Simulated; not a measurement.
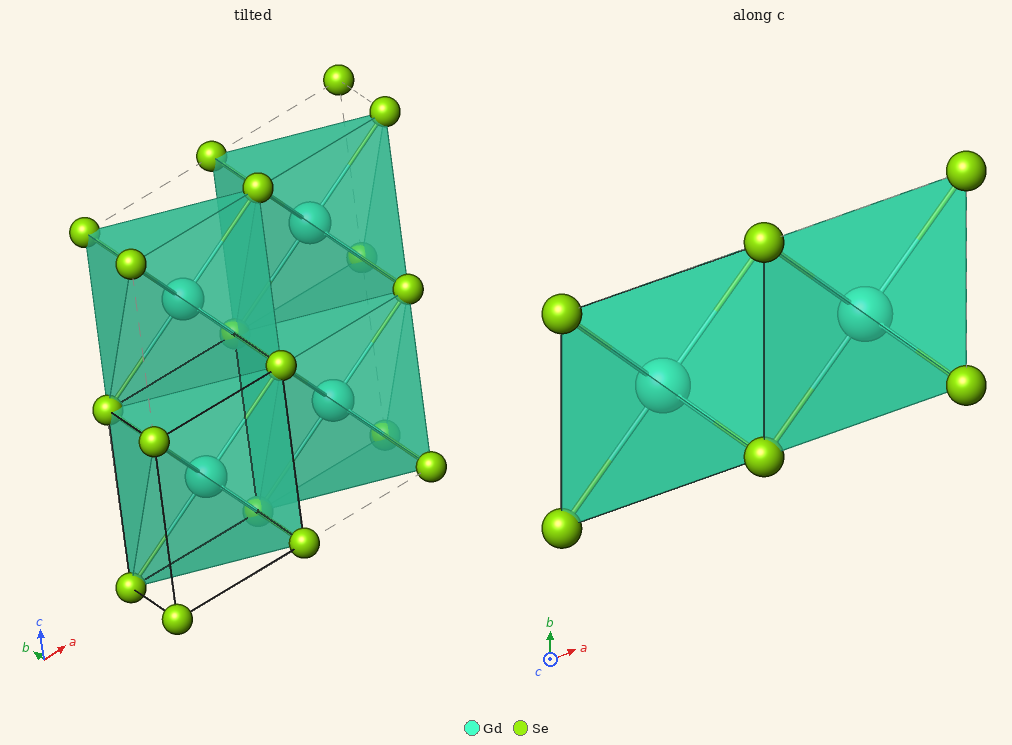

Drawn in the polyhedral manner and seen slightly off an axis and along the c axis. The picture spans 2×1×2 cells, one simulation cell being drawn with solid lines.

Input for the calculation:
```yaml
crystal:
  lattice:
    - [0.0, 2.9469634479, 2.9469634479]
    - [2.9469634479, 0.0, 2.9469634479]
    - [2.9469634479, 2.9469634479, 0.0]
  atoms:
    - { symbol: Gd, position: [0.5, 0.5, 0.5], spin: 7.06, spin_axis: [0.0, 0.0, 1.0] }
    - { symbol: Se, position: [0.0, 0.0, 0.0] }
basis:
  ecutwfc: 420
  ecutrho_ratio: 4
kpoints:
  mp_grid: { grid: [10, 10, 10] }
hamiltonian:
  xc: pbe
scf:
  occupations: { method: gaussian, width: 0.05 }
output:
  forces: true
  stress: true
  eigenvalues: true
  populations: true
  hubbard: { sites: [{ species: Gd, l: f }] }
magnetization:
  noncollinear: true
  spin_orbit: true
```
Run as:
```sh
dft run input.yaml --threads 4 --pin off --max-ram 8192MiB --backend cpu --events-out ev --progress --plain --runs-dir out
```

Setup: unnamed code, DFT PBE, spin-orbit coupling, plane waves, PAW; plane waves to 420 eV, a 10×10×10 mesh of k-points, Gaussian smearing of 0.05 eV, spinor wavefunctions.

Is it conducting or gapped at this level?

Answer. A metal: bands cross the Fermi level.

Under what pressure is the structure?

Answer. The computed pressure is -1.3 GPa (stretched: it would shrink).

Is the state spin-polarised?

Answer. Yes: the net moment is 6.7 μB and the absolute magnetisation 6.8 μB for the cell drawn.

It goes back to a structure type known for this compound. The cell was then strained or its atoms displaced on purpose. The program was used for an electronic-structure calculation on it.

Cost: the PBE single point with spin-orbit coupling behind this (2 atoms in its input) took 54 s on 4 threads of Arm Neoverse V1, with a peak memory of 0.9 GiB. The host was shared, so the time is rough. The program was a development build.
